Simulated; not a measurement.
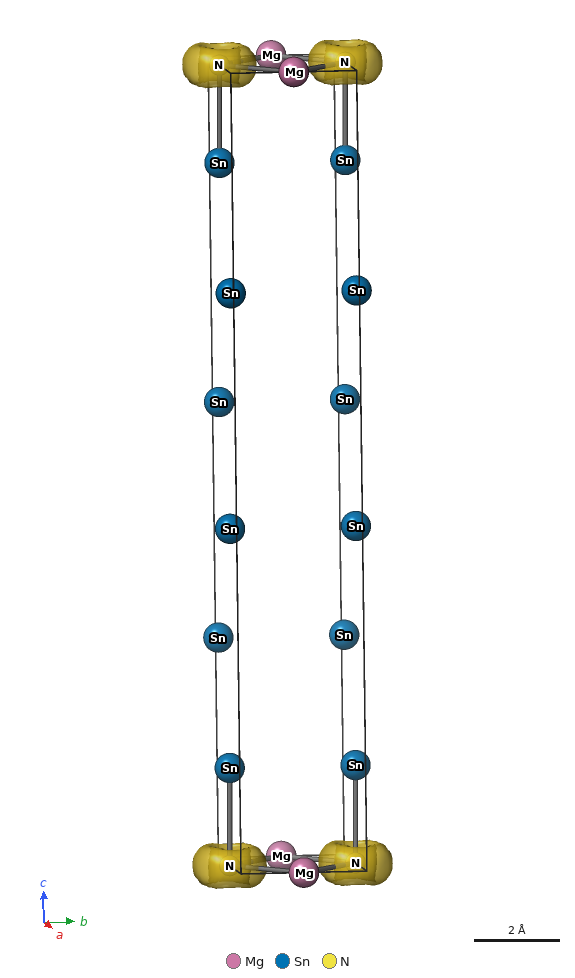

The picture shows: MgSn₆N. Isosurface of the ELF at 0.8 (yellow), seen slightly off an axis. Only the valence region is drawn (cores and ρ < 0.01 e/Å³ removed). Sticks mark near contacts.

Space group P2/m; a generated structure, not necessarily the stable one; changed on purpose from its base cell (volume × 0.94, shape and atoms relaxed); computed pressure about 4 GPa in this cell; computed without spin polarisation.

These are results of DFT PBE, scalar-relativistic, plane waves, PAW, not measurements.

In a PAW calculation such maps are meaningful between the atoms, not at the nuclei.

### Describe the localisation domains.

The surface consists of one region wrapped around N (its valence shell), counted in one cell of 8 atoms. Regions shared between cells count once.

Values along some short contacts:
Mg–N (2.17 Å): the ELF peaks at about 0.85 in the valence shell of N, 0.7 Å from its nucleus, and is about 0.45 at the midpoint. Sn–N (2.34 Å): the ELF peaks at about 0.75 in the valence shell of N, 0.6 Å from its nucleus, and is about 0.25 at the midpoint.

### Metal or insulator at this level of theory?

It is gapless in this calculation (a metal or semimetal).

Time and hardware: the PBE fixed-volume relaxation behind this (8 atoms in its input) took 3.3 min on one thread of Arm Neoverse V1, with a peak memory of 0.78 GiB. Command: `dft run input.yaml --threads 1 --pin off --max-ram 2560MiB --backend cpu --events-out ev --progress --plain --runs-dir out`. The host was shared with other jobs. The program was a development build.
